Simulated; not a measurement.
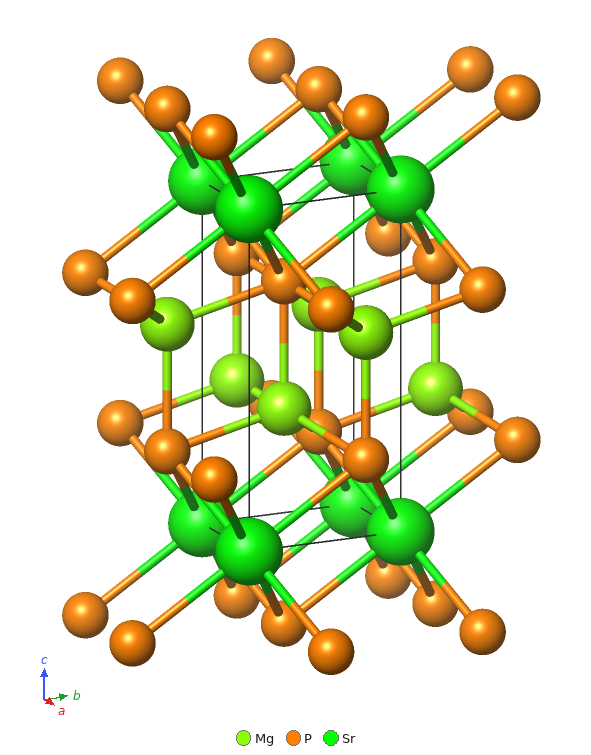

Drawn in the ball-and-stick manner and seen slightly off an axis. The edges of the conventional unit cell are marked. Bonds that leave the box are completed with the atoms at their other ends. Cell: a = 4.45 Å, b = 4.45 Å, c = 7.41 Å, α = 90.00°, β = 90.00°, γ = 120.00°.

Where the cell comes from: a generated cell, made by putting these elements into a known structure type (the compound may or may not exist in this form). No relaxation was applied. It was run through an electronic-structure code as a DFT input.

> Summary of the structure:

Chemical formula SrMg$_{2}$P$_{2}$. It belongs to space group P-3m1 (No. 164) and has a primitive hexagonal lattice. Type of structure: CaAl₂Si₂ type. The cell comprises 1 formula unit: 1 Sr, 2 Mg, 2 P. Mg is coordinated by four P in a tetrahedral arrangement at about 2.7 Å. About every P there are four Mg and three Sr (about 2.7 Å to Mg, 3.2 Å to Sr). Each Sr is bonded to six P in an octahedral arrangement at about 3.2 Å. With all bonds counted the structure is a three-dimensional framework. Leaving out the bonds to Sr, what remains is MgP layers parallel to (001).

Method used: DFT, PAW plane waves, PBE. It ran with a basis cut at 420 eV, a 7×7×4 sampling of the Brillouin zone, Gaussian smearing of 0.015 eV, no spin polarisation.

> What is the electronic character?

A semiconductor at this level, with a gap of 1.61 eV on the k-mesh.

> How are the electrons shared out in a Bader analysis?

Sr +1.42 e; Mg +1.53 e; P -2.24 e.

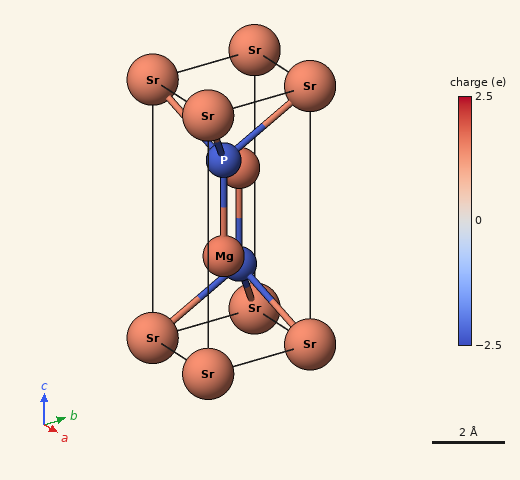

The atoms coloured by those charges. The run's cell of 5 atoms is drawn.

> Does this geometry sit at a stationary point of the energy?

No. The largest force is 0.49 eV/Å, on P. The pressure is -4.0 GPa, so the cell would contract.

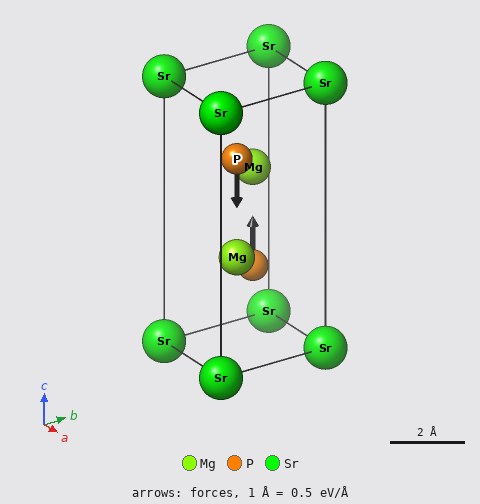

The forces as arrows. The run's cell of 5 atoms is drawn.

Cost: the run behind this (5 atoms in its input) took 48 s on one thread (processor not recorded). Launch command: `dft run input.yaml --threads 1 --pin off --max-ram 2560MiB --backend cpu --events-out ev --progress --plain --runs-dir out`. The program was a development build.
